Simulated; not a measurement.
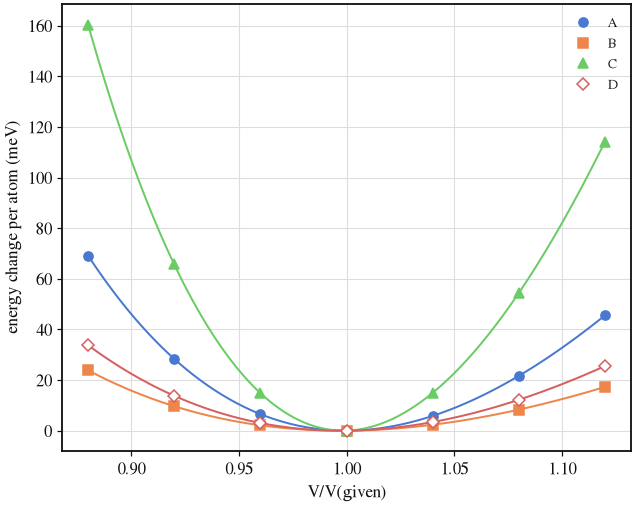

Plotted: energy change per atom against V/V(given), with one curve for each element, for Be, Mg, Te and W (all in space group Fd-3m (No. 227)). The labels are replaced by letters.

Method: plane-wave DFT, scalar-relativistic PAW made under PBE with cores redone for the functional, no dispersion; the given relaxed cell is scaled uniformly, energy at zero smearing counts from the unscaled cell, pressure at the given Fermi-Dirac smearing is positive in compression. Level: PBE, no spin polarisation.

wave cutoff 420 eV; smearing width 0.1 eV.

**Which letter stands for which compound?**

A: Te; B: Mg; C: W; D: Be.

Run times: 28 timed runs behind this (PBE equation of state) took 1.8 to 4.7 s of wall time each (median 3.2 s), on one thread of Intel Xeon Platinum 8259CL (Skylake/Cascade Lake). Shared hosts; development build.
